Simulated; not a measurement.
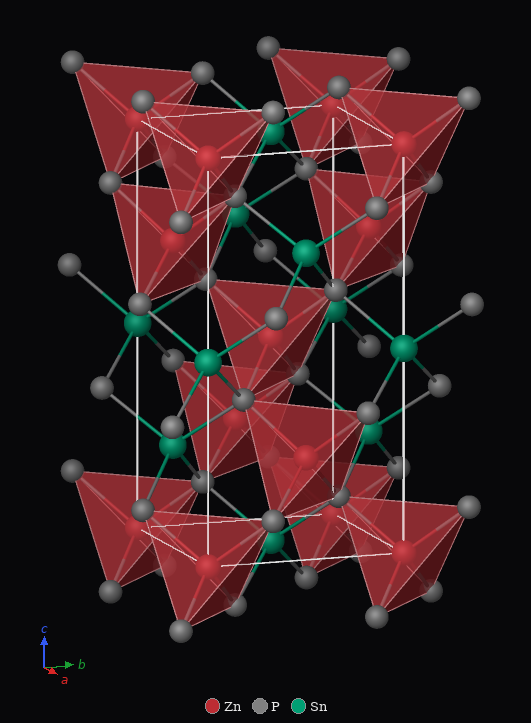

The image is a polyhedral drawing of a crystal, viewed slightly off an axis. The conventional unit cell is outlined; an atom on or near a face, edge or corner is repeated at each equivalent position. Some atoms of the next cells are drawn as well.

ZnSnP2, chalcopyrite, space group I-42d (No. 122), a = 5.650 Å, b = 5.650 Å, c = 11.327 Å, α = 90.00°, β = 90.00°, γ = 90.00°. It goes back to a structure type filled with these elements by a generator (whether the compound takes this form wasn't checked). Earlier steps of the study may have refined or changed the cell and positions. It went into a calculation with the program.

This one geometry was computed with an electronic-structure code (DFT, plane waves, PAW) at five levels of theory: r2SCAN, PBE, PBE with spin-orbit coupling, PBE0 and HSE06. It was relaxed beforehand with r2SCAN.

**Which level gives the highest pressure at this volume, and what does that say about its equilibrium volume?**

Highest: PBE (2.0 GPa) and PBE with spin-orbit coupling (2.0 GPa), which points to the largest equilibrium volume. Lowest, with the smallest volume: r2SCAN (0.0 GPa), PBE0 (0.2 GPa) and HSE06 (0.4 GPa). Levels within 0.5 GPa of each other can't be told apart.

**How does the band gap change with the level of theory?**

PBE with spin-orbit coupling: a gap of 0.81 eV, direct; PBE: a gap of 0.83 eV, direct; r2SCAN: a gap of 1.25 eV, direct; HSE06: a gap of 1.68 eV, direct; PBE0: a gap of 2.28 eV, direct.

**Collect the results in a table.**

| level | cutoff (eV) | k-mesh of the run's cell | gap (eV) | pressure (GPa) |
| --- | --- | --- | --- | --- |
| r2SCAN | 500 | 6×6×6 | 1.25 | 0.0 |
| PBE | 420 | 6×6×6 | 0.83 | 2.0 |
| PBE with spin-orbit coupling | 420 | 6×6×6 | 0.81 | 2.0 |
| PBE0 | 420 | 4×4×4 | 2.28 | 0.2 |
| HSE06 | 420 | 4×4×4 | 1.68 | 0.4 |

Gaps are taken on the k-mesh, the band path or extra points of each run.
